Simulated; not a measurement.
**Ti: geometry relaxation**

The run: geometry relaxation of Ti (Im-3m, 1 atom in the cell). Method and program: DFT, PBEsol, PAW with the program's default frozen-core files, scalar-relativistic, no spin polarisation.

The structure was built on a prototype by a generator; it need not be a known phase. Its volume is 0.91 times that of the source entry. It belongs to a series of runs on one base structure; here: bcc relaxed under pressure, PAW files. Figures and captions count atoms from 1; the log counts them from 0 in places.

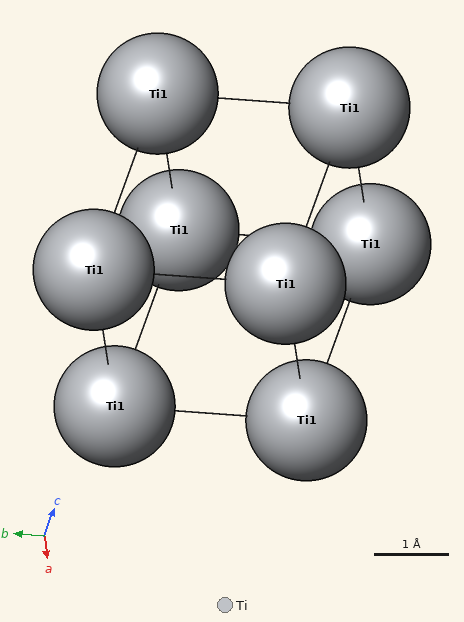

Figure 1. The structure as given in the input (spheres-only view of the cell of the calculation, seen at an oblique angle; atoms are numbered from 1 in the order of the input). An atom can appear more than once, as a periodic image.

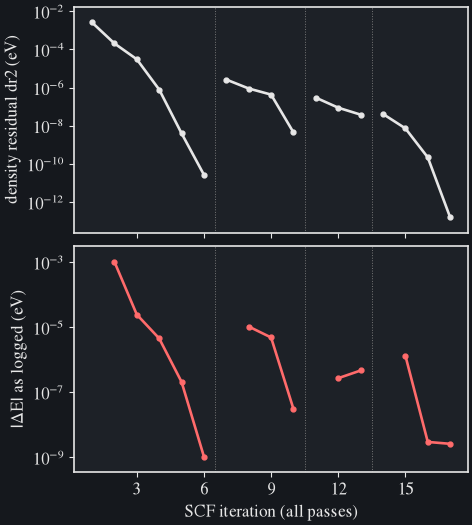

Figure 2. Convergence of the self-consistent field: density residual dr2 and size of the energy change against the SCF iteration. The dotted lines part the SCF passes of the relaxation: geometry steps, rejected trials and re-solves on a re-selected basis. The passes take 6, 4, 3 and 4 iterations.

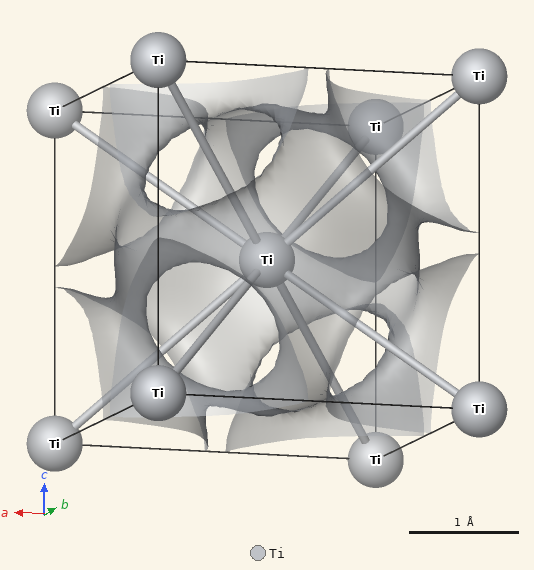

Figure 3. Isosurface of the electron localisation function at 0.4 (grey), seen at an oblique angle. Only the valence region is drawn (cores and ρ < 0.01 e/Å³ removed). Sticks mark near contacts. The outline is the cell set on symmetry axes. Along the contacts the grid gives the following. Ti–Ti (2.69 Å): the ELF is about 0.15 at the midpoint; no shared electron pair. The fields are those of the smooth PAW valence density.

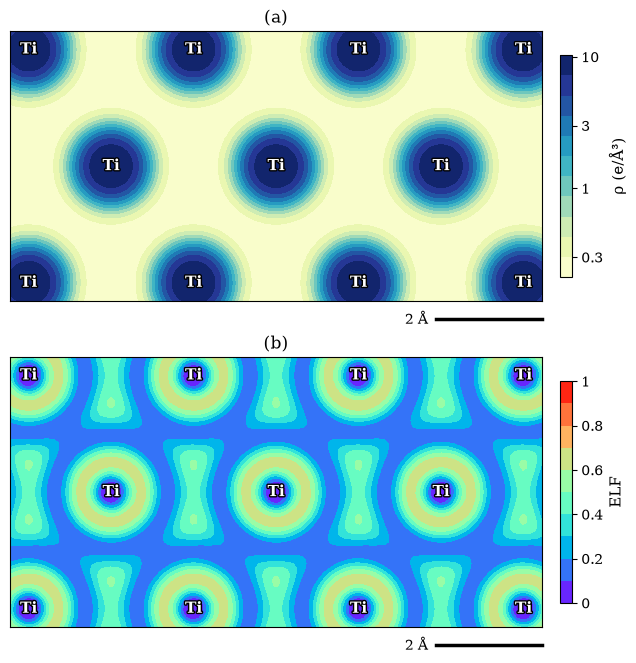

Figure 4. (a) valence pseudo-density; (b) electron localisation function on the (011̄) plane of the conventional cell. Atoms in the plane: Ti. Ti–Ti (2.69 Å): the density is about 0.23 e/Å³ at the midpoint; the ELF is about 0.15 at the midpoint (no localised pair between them). Away from the nuclei the density in this plane falls to 0.21 e/Å³ at its lowest. The strong features right at Ti lie inside the PAW spheres (semicore, d or f shells) and say nothing about bonding.

The input that produced these results follows, with the program's output.

**Input**
```yaml
crystal:
  lattice:
    - [-1.5576220291, 1.5576220291, 1.5576220291]
    - [1.5576220291, -1.5576220291, 1.5576220291]
    - [1.5576220291, 1.5576220291, -1.5576220291]
  atoms:
    - { symbol: Ti, position: [0.0, 0.0, 0.0] }
kpoints:
  mp_grid: { grid: [17, 17, 17] }
scf:
  occupations: { method: fermi_dirac, width: 0.05 }
hamiltonian:
  xc: pbesol
  pseudopotentials: { kind: paw }
output:
  forces: true
  stress: true
  eigenvalues: true
  write_density: true
  write_potential: true
  elf: true
  volumetric_format: npy
relax:
  f_tol: 0.005
  max_steps: 40
  cell: { p_target: 13.0, stress_tol: 0.03 }
```

Launched with:
```bash
dft run input.yaml --threads 1 --pin off --max-ram 3584MiB --backend cpu --events-out ev --progress --plain --runs-dir out
```

**The program's output**
```
Engine: dft, aarch64-unknown-linux-gnu
Pseudopotentials: kind: paw
Pseudopotential: Ti, paw, valence charge 12, recommended cutoff 420 eV (normal), Ti.paw
Functional definition: PBEsol
  exchange = pbesol_x
  correlation = pbesol_c
Crystal: 1 atoms, lattice volume = 15.116 Å³
Basis set: ecut = 420 eV, 321 PW (Γ), exchange–correlation on 40×40×40 points (8 copies of the dense FFT grid, shifted against one another)
Bands: 10, of which v1, the nominal top of the filled ones, is band 6 counted from 1 (5 counted from 0)
Symmetry: 48 space group operations
Space group: Im-3m (ITA 229), of the structure as read, at distance tolerance 2.5e-5 Å
k-points: 165 of 4913
Non-local potential: Ti, projectors of the file, l = 0: 3, l = 1: 2, l = 2: 3, l = 3: 1
PAW form: soft (Blöchl's): semilocal exchange-correlation on the pseudo side does not see the compensation charge
PAW frozen core: Ti, regenerated for the run's functional, and the local potential with it (the file was generated under x = pbe(κ = 0.804, μ = 0.2195149727645171), c = pbe(β = 0.06672455060314922))
PAW one-centre angular grid: Ti, 590 points (default); XC on 64 Gauss nodes
Initial density: superposition of atomic densities (neutral atoms: chi_scale 0, normalization atom), corrected by the library's trained network
Initial wavefunctions: pseudopotential atomic-orbital guess
Functional: x = pbesol(κ = 0.804, μ = 0.12345679012345678), c = pbesol(β = 0.046)
SCF iter   1: F=—  HF=-2473.753348 eV  |F-HF|=—  |Δ(HF+E_count)|=         —  Δρ=5.42e-3  dr2=2.58e-3  ethr=1.77e-3  ⟨swp⟩=4.4  Hψ=8668  notcnv=0
preconditioner: auto → none  [metal: Δε(μ)=0.007 eV  Ē_g=4.780 eV  σ=0.050 eV  W_gap=0.04  n_scr=0 (ndim 8)  ℏωp=19.1 eV  f_vac=0.000  D(μ)=1.88/eV (n_scr^D=18)]
SCF iter   2: F=—  HF=-2473.752320 eV  |F-HF|=—  |Δ(HF+E_count)|=   1.03e-3  Δρ=1.42e-3  dr2=2.06e-4  ethr=2.15e-5  ⟨swp⟩=3.0  Hψ=4556  notcnv=0
SCF iter   3: F=—  HF=-2473.752295 eV  |F-HF|=—  |Δ(HF+E_count)|=   2.45e-5  Δρ=7.74e-4  dr2=3.05e-5  ethr=1.72e-6  ⟨swp⟩=2.3  Hψ=2244  notcnv=0
SCF iter   4: F=—  HF=-2473.752300 eV  |F-HF|=—  |Δ(HF+E_count)|=   4.52e-6  Δρ=1.24e-4  dr2=7.90e-7  ethr=2.54e-7  ⟨swp⟩=1.0  Hψ=1650  notcnv=0
iter 5 did not close the SCF: its close was put off for the readings that it lacked (scf_convergence_deferred on its scf_iter line)
SCF iter   5: F=-2473.752300 eV  HF=-2473.752300 eV  |F-HF|=9.49e-10  |Δ(HF+E_count)|=   2.09e-7  Δρ=9.01e-6  dr2=4.01e-9  ethr=6.58e-9  ⟨swp⟩=1.0  Hψ=1650  notcnv=0
SCF iter   6: F=-2473.752300 eV  HF=-2473.752300 eV  |F-HF|=7.73e-12  |Δ(HF+E_count)|=   1.05e-9  Δρ=5.88e-7  dr2=2.70e-11  ethr=3.34e-11  ⟨swp⟩=4.1  Hψ=6942  notcnv=0
SCF 1 converged in 6 iterations: F = -2473.752300 eV  dr2 = 2.70e-11
  greatest PAW one-centre occupation: 0.999 electrons in one spin orbital (limit 2), on the Ti atom at site 0 (counted from 0), in its partial waves of l = 0
relax step   1: F+E_penalty+E_count = -2473.75229983 eV  Δ(F+E_penalty+E_count) = +0.000e0 eV  max|allowed force component| = 0.000e0 eV/Å  Δτ_max = 0.0000 Å  P = +11.744 GPa  Ω = 15.116 Å³  (6 SCF iters, dr2 threshold 1.00e-7 eV, accepted)
Crystal: 1 atoms, lattice volume = 14.934 Å³
Initial density: handed on by an earlier stage of this run
Initial wavefunctions: those handed on with the density
iter 1 solved again at ethr=1.73e-8 eV; its pass at ethr=3.10e-3 eV (dr2=2.08e-6 eV) is discarded
SCF iter   1: F=—  HF=-2473.737889 eV  |F-HF|=—  |Δ(HF+E_count)|=         —  Δρ=1.81e-4  dr2=2.62e-6  ethr=1.73e-8  ⟨swp⟩=2.0  Hψ=11156  notcnv=0
preconditioner: auto → none  [metal: Δε(μ)=0.013 eV  Ē_g=4.814 eV  σ=0.050 eV  W_gap=0.06  n_scr=0 (ndim 8)  ℏωp=19.2 eV  f_vac=0.000  D(μ)=1.83/eV (n_scr^D=18)]
SCF iter   2: F=—  HF=-2473.737900 eV  |F-HF|=—  |Δ(HF+E_count)|=   1.05e-5  Δρ=1.20e-4  dr2=8.94e-7  ethr=1.73e-8  ⟨swp⟩=2.2  Hψ=2712  notcnv=0
SCF iter   3: F=—  HF=-2473.737904 eV  |F-HF|=—  |Δ(HF+E_count)|=   4.83e-6  Δρ=5.79e-5  dr2=4.28e-7  ethr=7.45e-9  ⟨swp⟩=2.0  Hψ=2651  notcnv=0
SCF iter   4: F=-2473.737904 eV  HF=-2473.737904 eV  |F-HF|=3.11e-9  |Δ(HF+E_count)|=   3.06e-8  Δρ=5.87e-6  dr2=4.47e-9  ethr=8.33e-10  ⟨swp⟩=4.7  Hψ=8324  notcnv=0
SCF 2 converged in 4 iterations: F = -2473.737904 eV  dr2 = 4.47e-9
relax step   2: F+E_penalty+E_count = -2473.73790440 eV  Δ(F+E_penalty+E_count) = +1.440e-2 eV  max|allowed force component| = 0.000e0 eV/Å  Δτ_max = 0.0000 Å  P = +13.565 GPa  Ω = 14.934 Å³  energy of the carried Pulay correction = +1.663e-5 eV  (4 SCF iters, dr2 threshold 1.00e-7 eV, accepted)
Crystal: 1 atoms, lattice volume = 14.990 Å³
iter 1 solved again at ethr=1.83e-9 eV; its pass at ethr=3.10e-3 eV (dr2=2.19e-7 eV) is discarded
SCF iter   1: F=—  HF=-2473.742557 eV  |F-HF|=—  |Δ(HF+E_count)|=         —  Δρ=5.96e-5  dr2=2.96e-7  ethr=1.83e-9  ⟨swp⟩=2.0  Hψ=11078  notcnv=0
preconditioner: auto → none  [metal: Δε(μ)=0.007 eV  Ē_g=4.794 eV  σ=0.050 eV  W_gap=0.03  n_scr=0 (ndim 8)  ℏωp=19.2 eV  f_vac=0.000  D(μ)=1.84/eV (n_scr^D=18)]
SCF iter   2: F=—  HF=-2473.742557 eV  |F-HF|=—  |Δ(HF+E_count)|=   2.71e-7  Δρ=3.84e-5  dr2=8.81e-8  ethr=8.33e-10  ⟨swp⟩=4.7  Hψ=8322  notcnv=0
SCF iter   3: F=-2473.742557 eV  HF=-2473.742557 eV  |F-HF|=2.51e-8  |Δ(HF+E_count)|=   4.67e-7  Δρ=1.71e-5  dr2=3.81e-8  ethr=7.35e-10  ⟨swp⟩=7.6  Hψ=9844  notcnv=0
SCF 3 converged in 3 iterations: F = -2473.742557 eV  dr2 = 3.81e-8
relax step   3: F+E_penalty+E_count = -2473.74255733 eV  Δ(F+E_penalty+E_count) = -4.653e-3 eV  max|allowed force component| = 0.000e0 eV/Å  Δτ_max = 0.0000 Å  P = +12.994 GPa  Ω = 14.990 Å³  energy of the carried Pulay correction = +1.149e-5 eV  (3 SCF iters, dr2 threshold 1.00e-7 eV, accepted)
Basis set: ecut = 420 eV, 321 PW (Γ), exchange–correlation on 36×36×36 points (8 copies of the dense FFT grid, shifted against one another)
Initial wavefunctions: pseudopotential atomic-orbital guess (no wavefunctions were taken with the density)
iter 1 solved again at ethr=2.47e-8 eV; its pass at ethr=3.10e-3 eV (dr2=2.96e-6 eV) is discarded
SCF iter   1: F=—  HF=-2473.742547 eV  |F-HF|=—  |Δ(HF+E_count)|=         —  Δρ=1.86e-5  dr2=4.13e-8  ethr=2.47e-8  ⟨swp⟩=2.1  Hψ=12400  notcnv=0
preconditioner: auto → none  [metal: Δε(μ)=0.007 eV  Ē_g=4.795 eV  σ=0.050 eV  W_gap=0.03  n_scr=0 (ndim 8)  ℏωp=19.2 eV  f_vac=0.000  D(μ)=1.84/eV (n_scr^D=18)]
SCF iter   2: F=—  HF=-2473.742546 eV  |F-HF|=—  |Δ(HF+E_count)|=   1.33e-6  Δρ=7.68e-6  dr2=7.26e-9  ethr=3.44e-10  ⟨swp⟩=2.0  Hψ=2656  notcnv=0
SCF iter   3: F=—  HF=-2473.742546 eV  |F-HF|=—  |Δ(HF+E_count)|=   2.97e-9  Δρ=1.88e-6  dr2=2.20e-10  ethr=6.05e-11  ⟨swp⟩=2.3  Hψ=2273  notcnv=0
SCF iter   4: F=-2473.742546 eV  HF=-2473.742546 eV  |F-HF|=9.09e-13  |Δ(HF+E_count)|=   2.60e-9  Δρ=7.77e-8  dr2=1.58e-13  ethr=1.00e-12  ⟨swp⟩=3.0  Hψ=6806  notcnv=0
SCF 4 converged in 4 iterations: F = -2473.742546 eV  dr2 = 1.58e-13
relax step   4: F+E_penalty+E_count = -2473.74254605 eV  Δ(F+E_penalty+E_count) = +1.127e-5 eV  max|allowed force component| = 0.000e0 eV/Å  Δτ_max = 0.0000 Å  P = +12.997 GPa  Ω = 14.990 Å³  stress off target by 3.00e-3 GPa  SCF on the basis re-selected at this cell (its energy is not comparable with the rows above)  (4 SCF iters)
basis re-selected at this cell: Δ(F+E_penalty+E_count) = +1.127e-5 eV, ΔP = +0.003 GPa vs the last step (what re-selecting the basis moved, of the pressure what is left beyond the Pulay correction that the steps carried, after the strain that the cell walked since its last selection, with what the two solves' SCF thresholds leave and, on support functions, any second-order correction that the steps lacked; it is no measure of the basis error at this ecutwfc). The dense FFT grid was sized anew with the basis: this SCF ran on 18×18×18 points, the steps before it on 20×20×20, so part of this shift can come from that change (see relax.cell in the input reference). This SCF's stress stands 3.00e-3 GPa from its target on what of the cell is left free (relax.cell.stress_tol is 3.00e-2 GPa) and its largest allowed force component is 0.00e0 eV/Å (relax.f_tol is 5.00e-3 eV/Å): within both
SCF converged after 4 iterations
Free energy (F): -2473.742546 eV
Harris-Foulkes:  -2473.742546 eV  (|F-HF|=9.09e-13)
Internal energy: -2473.727321 eV  (E = F + TS)
E sigma→0 (E₀):  -2473.734934 eV
Entropy (-TS):   -0.015225 eV (-15.225 meV/atom)
Fermi energy:    15.432464 eV
--- Per-component energies (eV) ---
  E_band       = -125.592013
  E_kinetic    = 276.655245
  E_local      = -732.423591  (includes V_loc(G=0)·N_el)
  E_nonlocal   = 10.219831
  E_hartree    = 307.545037
  E_xc         = -97.919570
  E_vxc        = -123.141024  (∫ρ·V_xc dr)
  E_paw        = -1023.388145  (= ΣΔE_a)
  E_vpaw       = -171.992657  (= ΣTr[D̂ρ^β])
  E_aug_tail   = 0.000118  (compensation charges beyond the density's cutoff)
  E_ewald      = -1214.555631
  E_core_change = 0.139384  (= ΣΔE_core)
  E_smearing   = -0.015225  (= −TS)
  E_closure    = -0.000000  (closes the sum)
  Σ components = -2473.742546   (vs F -2473.742546, Δ=0.00e0)
--- Forces (eV/Å), atoms counted from 1 ---
  atom   1  Ti     0.00000000    -0.00000000    -0.00000000
  max |Σ_I F_I| component: 2.67e-32 eV/Å
--- Stress (GPa, compression-positive) ---
       12.996996      -0.000000      -0.000000
       -0.000000      12.996996      -0.000000
        0.000000      -0.000000      12.996996
  P = ⅓ Tr σ = 12.9970 GPa (129.970 kbar)
--- Band table (eV; the first three rows and the last of 165) ---
  k-point 0: bands = ["-40.5434", "-16.2919", "-16.2919", "-16.2919", "9.2556", "16.5451", "16.5451", "16.5451", "18.6724", "18.6724"]
  k-point 1: bands = ["-40.5353", "-16.3310", "-16.3034", "-16.2923", "9.3923", "16.4770", "16.5268", "16.6510", "18.5888", "18.6760"]
  k-point 2: bands = ["-40.5122", "-16.4421", "-16.3364", "-16.2933", "9.7884", "16.2872", "16.4440", "16.9619", "18.4078", "18.6902"]
  k-point 164: bands = ["-40.1385", "-17.0255", "-17.0178", "-17.0178", "12.8064", "12.8108", "20.0172", "20.0172", "20.1261", "24.8235"]
--- Relaxed structure (3 steps of the walk, 3 accepted, 1 SCFs on fresh bases) ---
  F+E_penalty+E_count = -2473.74254605 eV   max|allowed force component| = 0.000e0 eV/Å   (the final SCF, on the basis selected at the relaxed cell)
  cell:  # Å, volume = 14.9900 Å³
    - [-1.5532694640032336, 1.5532694640032336, 1.5532694640032336]
    - [1.5532694640032336, -1.5532694640032336, 1.5532694640032336]
    - [1.5532694640032336, 1.5532694640032336, -1.5532694640032336]
  atoms:
    - { symbol: Ti, position: [0.0, 0.0, 0.0] }
```

**File rho_z.tsv**
```
# z_ang	rho[e/angstrom^3]
# format = dft-planar-average/11
# lattice	-1.553269464	1.553269464	1.553269464
# lattice	1.553269464	-1.553269464	1.553269464
# lattice	1.553269464	1.553269464	-1.553269464
# sites	1
# site	22	0.000000000	0.000000000	0.000000000
0.000000	1.652842e0
0.149463	1.584397e0
0.298927	1.387780e0
0.448390	1.098660e0
0.597854	7.862686e-1
0.747317	5.263005e-1
0.896781	3.592187e-1
1.046244	2.762574e-1
1.195707	2.427234e-1
1.345171	2.335952e-1
1.494634	2.427234e-1
1.644098	2.762574e-1
1.793561	3.592187e-1
1.943025	5.263005e-1
2.092488	7.862686e-1
2.241951	1.098660e0
2.391415	1.387780e0
2.540878	1.584397e0
```

**Trajectory as extended XYZ (Å, eV, eV/Å), 4 frames, from step=1 to step=4**
```
1
Lattice="-1.5576 1.5576 1.5576 1.5576 -1.5576 1.5576 1.5576 1.5576 -1.5576" Properties=species:S:1:pos:R:3:forces:R:3 step=1 energy=-2473.75230 pressure_GPa=11.74
Ti    0.0000    0.0000    0.0000    0.0000   0.0000   0.0000
1
Lattice="-1.5513 1.5513 1.5513 1.5513 -1.5513 1.5513 1.5513 1.5513 -1.5513" Properties=species:S:1:pos:R:3:forces:R:3 step=2 energy=-2473.73790 pressure_GPa=13.57
Ti    0.0000    0.0000    0.0000    0.0000   0.0000   0.0000
1
Lattice="-1.5533 1.5533 1.5533 1.5533 -1.5533 1.5533 1.5533 1.5533 -1.5533" Properties=species:S:1:pos:R:3:forces:R:3 step=3 energy=-2473.74256 pressure_GPa=12.99
Ti    0.0000    0.0000    0.0000    0.0000   0.0000   0.0000
1
Lattice="-1.5533 1.5533 1.5533 1.5533 -1.5533 1.5533 1.5533 1.5533 -1.5533" Properties=species:S:1:pos:R:3:forces:R:3 step=4 energy=-2473.74255 pressure_GPa=13.00
Ti    0.0000    0.0000    0.0000    0.0000   0.0000   0.0000
```

**Results in brief**

| quantity | value |
| --- | --- |
| outcome | converged |
| space group (tolerance 0.01 Å) | Im-3m (229) |
| electrons treated | 12 |
| free energy | −2473.7425 eV |
| Fermi energy | 15.432 eV |
| pressure | 13.00 GPa |
| final volume | 14.99 Å³ |
| largest force (length of the vector) at the end | under 0.001 eV/Å |
| final cell | a = 2.690 Å, b = 2.690 Å, c = 2.690 Å, α = 109.47°, β = 109.47°, γ = 109.47° |
| hardware | 1 thread of Arm Neoverse V2, 112 GiB of memory available, shared host |
| wall time | 6.4 s |
| peak memory | 0.31 GiB |

**Remarks**

The cell was relaxed to the target pressure of the input; what is minimised is then the enthalpy E + pV.
